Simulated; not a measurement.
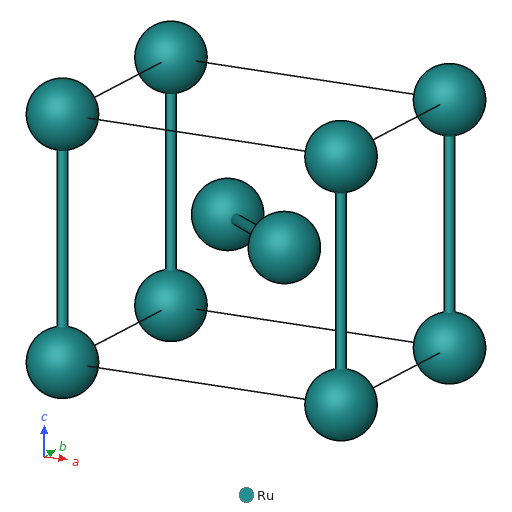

System: Ru, space group P6/mmm (No. 191). The picture shows the conventional cell.

Structure:
```
Ru
1.0
     4.26878    0.00000    0.00000
    -2.13439    3.69687    0.00000
     0.00000    0.00000    2.68198
Ru
3
Cartesian
  2.1344 3.6969 0.0000
  0.0000 2.4646 1.3410
  2.1344 1.2323 1.3410
```

How it was computed, with an electronic-structure code: plane-wave DFT, scalar-relativistic PAW made under PBE with cores redone for the functional, no dispersion; the given relaxed cell is scaled uniformly, energy at zero smearing counts from the unscaled cell, pressure at the given Fermi-Dirac smearing is positive in compression. Level: PBE, spin-polarised. The state reached is without moments.

```tsv
setting	value
wave cutoff	420 eV
smearing width	0.05 eV
k mesh	11×11×15
```

V(given) is 14.11 Å³/atom.

Describe the result: the energy change per atom and pressure against V/V(given). The V/V(given) takes the values 0.88, 0.92, 0.96, 1.00, 1.04, 1.08, 1.12.

A third-order Birch–Murnaghan fit gives V0 = 14.10 Å³/atom, B0 = 294 GPa and B′ = 4.8. The energy change per atom is 237 meV at V/V(given) 0.88 and 150 meV at 1.12; the lowest computed point is at V/V(given) 1.00 (0 meV). The pressure falls from 50.97 GPa at V/V(given) 0.88 to −25.21 GPa at 1.12, and changes sign near 1.00.

| V/V(given) | energy change per atom (meV) | pressure (GPa) |
| --- | --- | --- |
| 0.88 | 237 | 50.97 |
| 0.92 | 97 | 29.93 |
| 0.96 | 22 | 13.23 |
| 1.00 | 0 | 0.00 |
| 1.04 | 20 | −10.48 |
| 1.08 | 72 | −18.74 |
| 1.12 | 150 | −25.21 |

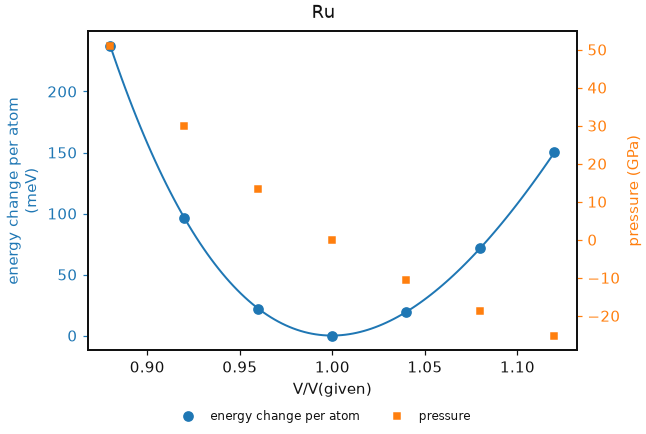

Timing: 7 timed runs behind this (PBE equation of state; inputs of 3 atoms) took 14 to 23 s of wall time each (median 19 s), on 2 threads of Arm Neoverse V1. Launch command: `dft run input.yaml --threads 2 --pin off --max-ram 6144MiB --backend cpu --events-out ev --progress --plain --runs-dir out`. The hosts were shared with other jobs. The program was a development build.
